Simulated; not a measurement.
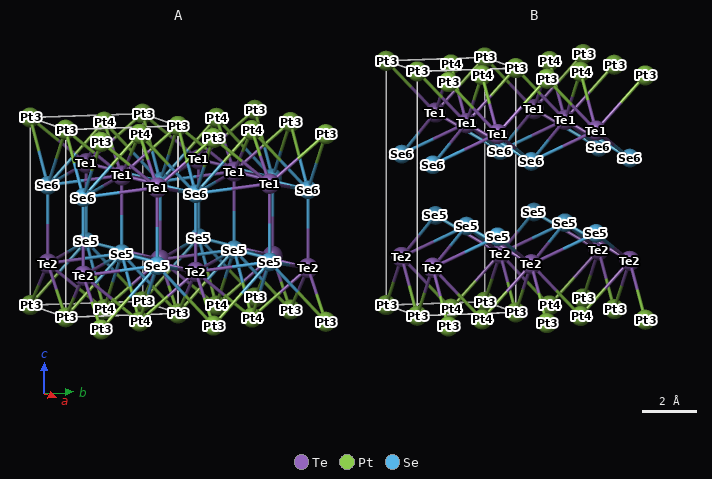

Two geometries of a crystal of TePtSe (a generated structure, set up in P4/nmm) (coarse preliminary run), drawn at one scale. One is the start of a relaxation, the other its converged end. The picture is a ball-and-stick view of the cell of the calculation, repeated 2 × 2 × 1 with one cell outlined, seen slightly off an axis.

These are results of an electronic-structure code, DFT PBE, scalar-relativistic, plane waves, PAW, not measurements. Settings: plane-wave cutoff 420 eV; k-point mesh 4 × 4 × 4; occupations gaussian; smearing width 0.1 eV; no spin polarisation; cell and atoms relaxed; force threshold 0.04 eV/Å; at most 70 steps.

Which one is relaxed?

Structure B is the relaxed one. The largest moves relative to the cell, 0.32 Å, are those of Te1 and Te2. Te2 goes along −c. Largest moves by element: Te 0.32 Å, Se 0.28 Å. Pt stays in place. Cell: a = b 4.414 → 3.870 Å (−12.3 %), c 7.070 → 9.207 Å (+30.2 %). Volume +0.1 %. Near-neighbour distances that change, for instance: Te1–Se5 2.946 → 3.876 Å, Pt3–Se5 3.208 → 3.840 Å, Te1–Se6 3.166 → 3.030 Å, Te1–Pt3 2.845 → 2.793 Å. Bonds break: Te1–Se5 (2.95 → 3.88 Å), Te2–Se6 (2.95 → 3.88 Å). Bond angles that change, for instance: Te1–Se6–Te1 160.6° → 129.1°, Te1–Pt4–Te1 101.7° → 87.7°, Te1–Se6–Te1 88.4° → 79.4°. The space group stays P4/nmm (No. 129). Over 11 accepted moves (14 points after the start) the energy falls by 157 meV per atom. Largest force component: 0.64 eV/Å at the start, 0.0048 eV/Å at the end. The pressure goes from −2.69 to −0.01 GPa. The line search rejected the trial step at point 6 of the run, counted from 0. At 2 points the geometry stayed and the basis and grid were re-selected for the new cell (energy shift of 14.4 meV per atom at most each time).

Timing: the PBE cell relaxation behind this (6 atoms in its input) took 86 s of wall time on one thread of Intel Xeon 6975P-C (Granite Rapids), with a peak memory of 0.51 GiB. Command: `dft run input.yaml --threads 1 --pin off --max-ram 2560MiB --backend cpu --events-out ev --progress --plain --runs-dir out`. The host was shared, so the time is rough. The program was a development build.
